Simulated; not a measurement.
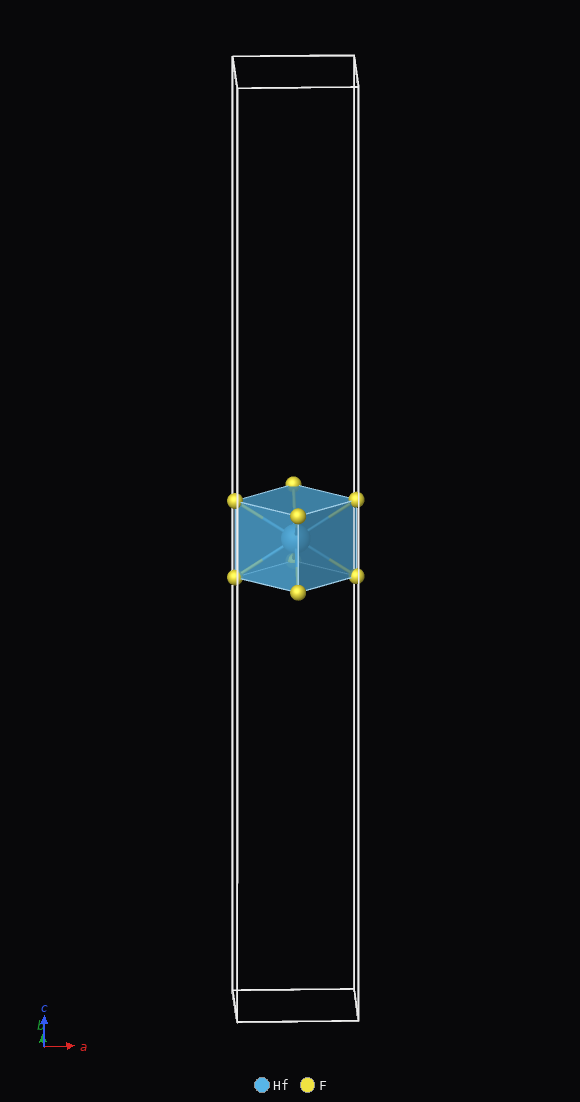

Polyhedral representation of a periodic structure, projected from the side at a slight tilt. The outline marks the simulation cell.

HfF$_{4}$, a = 3.58 Å, b = 3.58 Å, c = 28.50 Å, α = 90.00°, β = 90.00°, γ = 90.00°.

Calculation details: DFT PBE, scalar-relativistic, plane waves, PAW; a plane-wave cutoff of 420 eV, k-points on a 6×6×1 grid, Gaussian smearing of 0.02 eV, no spin polarisation.

Question: Does it come out as a metal, or with a gap?

Answer: An insulator at this level, with a gap of 5.73 eV, indirect; the smallest direct gap is 5.92 eV.

The structure was taken from a structure type filled with these elements by a generator (whether the compound takes this form wasn't checked). Earlier steps of the study may have refined or changed the cell and positions. An electronic-structure calculation with the program was run on it.

The PBE single point behind this (5 atoms in its input) took 73 s (wall time) on one thread of Intel Xeon Platinum 8259CL (Skylake/Cascade Lake), with a peak memory of 0.71 GiB. The host was shared, and the program was a development build.
